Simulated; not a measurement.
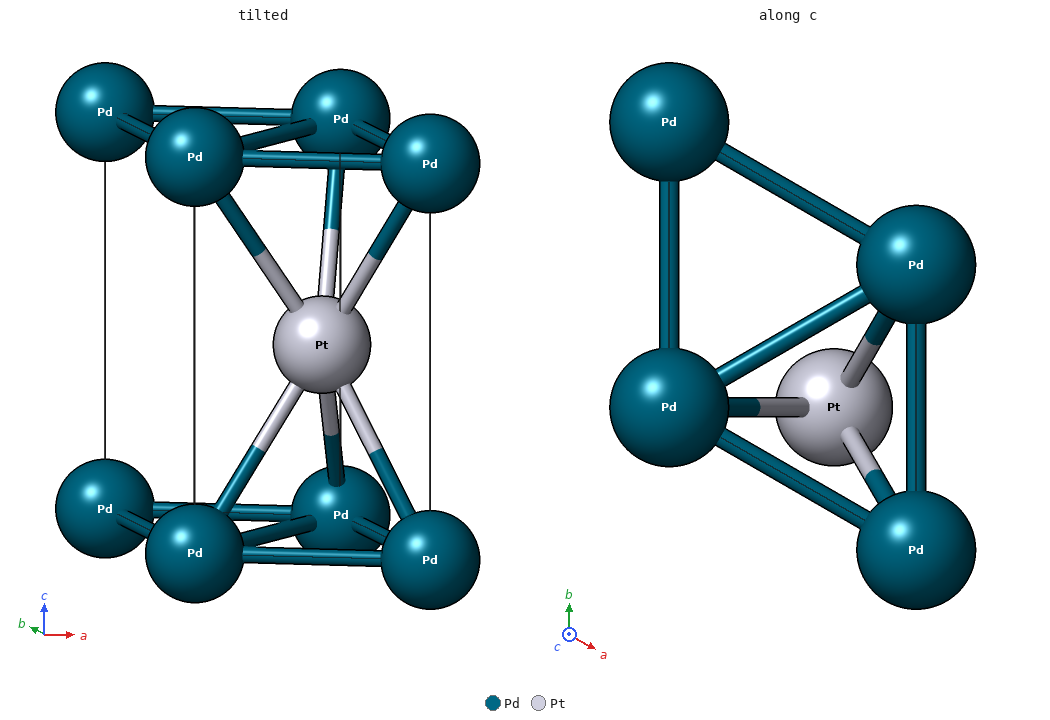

This ball-and-stick model is shown slightly off an axis and along the c axis. Atoms at the boundary of the conventional unit cell (the box) are drawn once for each face, edge or corner they touch.

PdPt, space group P-6m2 (No. 187), a = 2.760 Å, b = 2.760 Å, c = 4.703 Å, α = 90.00°, β = 90.00°, γ = 120.00°. Origin of the cell: a structure type filled with these elements by a generator (whether the compound takes this form wasn't checked). Earlier steps of the study may have refined or changed the cell and positions. A calculation with the program used it as input.

This one geometry was computed with an electronic-structure code (DFT, plane waves, PAW) at four levels of theory: PBE, r2SCAN, LDA and PBE with spin-orbit coupling.

### Which level gives the highest pressure at this volume, and what does that say about its equilibrium volume?

Highest: PBE (0.0 GPa) and PBE with spin-orbit coupling (0.2 GPa), which points to the largest equilibrium volume. Lowest, with the smallest volume: LDA (-14.9 GPa). Levels within 0.5 GPa of each other can't be told apart.

### How does the band gap change with the level of theory?

All levels give a metal.

### Collect the results in a table.

| level | cutoff (eV) | k-mesh of the run's cell | gap (eV) | pressure (GPa) |
| --- | --- | --- | --- | --- |
| PBE | 420 | 24×24×12 | metal | 0.0 |
| r2SCAN | 500 | 24×24×12 | metal | -5.1 |
| LDA | 420 | 24×24×12 | metal | -14.9 |
| PBE with spin-orbit coupling | 420 | 24×24×12 | metal | 0.2 |

Gaps are taken on the k-mesh, the band path or extra points of each run.

Wall-clock times with 2 atoms in the input: PBE single point, 32 s; LDA single point, 33 s; r2SCAN single point, 58 s; PBE single point with spin-orbit coupling, 73 s. They ran on one thread of Intel Xeon 6975P-C (Granite Rapids). Launch command: `dft run input.yaml --threads 1 --pin off --max-ram 2560MiB --backend cpu --events-out ev --progress --plain --runs-dir out`. The times give a sense of scale, and aren't a controlled comparison. The hosts were shared, so the times are rough. The program was a development build.
